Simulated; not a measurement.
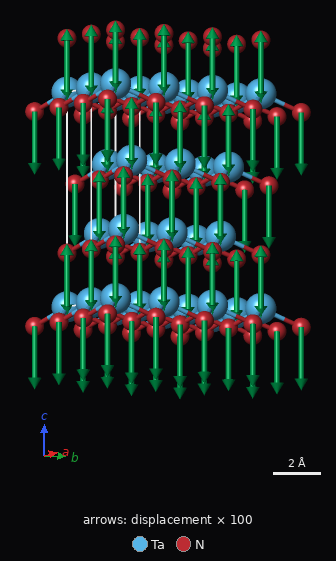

This is a relaxation of solid TaN (a generated structure, set up in R3m). The starting structure is drawn; green arrows show the displacements (the part carried along by the change of the cell is left out), 100 times their true length.

The picture is a ball-and-stick view of the cell of the calculation, reduced to other axes, repeated 2 × 3 × 1 with one cell outlined, seen from a free direction. Lengths and directions refer to the drawn axes.

Case: stacking ABC.

All numbers below come from an electronic-structure code, DFT PBE, scalar-relativistic, plane waves, PAW. (plane-wave cutoff 420 eV; k-point mesh 18 × 18 × 6; occupations gaussian; smearing width 0.1 eV; no spin polarisation; cell and atoms relaxed; force threshold 0.01 eV/Å; at most 45 steps)

### What did the optimiser do to the structure, and how much energy did it gain?

The largest moves relative to the cell, 0.027 Å, are those of Ta and N atoms. Largest moves by element: Ta 0.027 Å, N 0.027 Å. The drawn cell changes as follows: a = b 3.152 → 3.333 Å (+5.7 %), c 9.156 → 8.385 Å (−8.4 %); the volume changes by +2.4 %. Among the contacts that change: N–Ta 2.289 → 2.042 Å, Ta–Ta 3.152 → 3.333 Å, Ta–Ta 3.554 → 3.393 Å, N–Ta 1.973 → 2.066 Å. The space group stays R3m (No. 160). Over 8 accepted moves (11 points after the start) the energy falls by 185 meV per atom. Largest force component: 2.2 eV/Å at the start, under 0.0001 eV/Å at the end. Pressure: 13.88 GPa at the start and 0.00 GPa at the end. At 3 points the geometry stayed and the basis and grid were re-selected for the new cell (energy shift of 3.1 meV per atom at most each time).
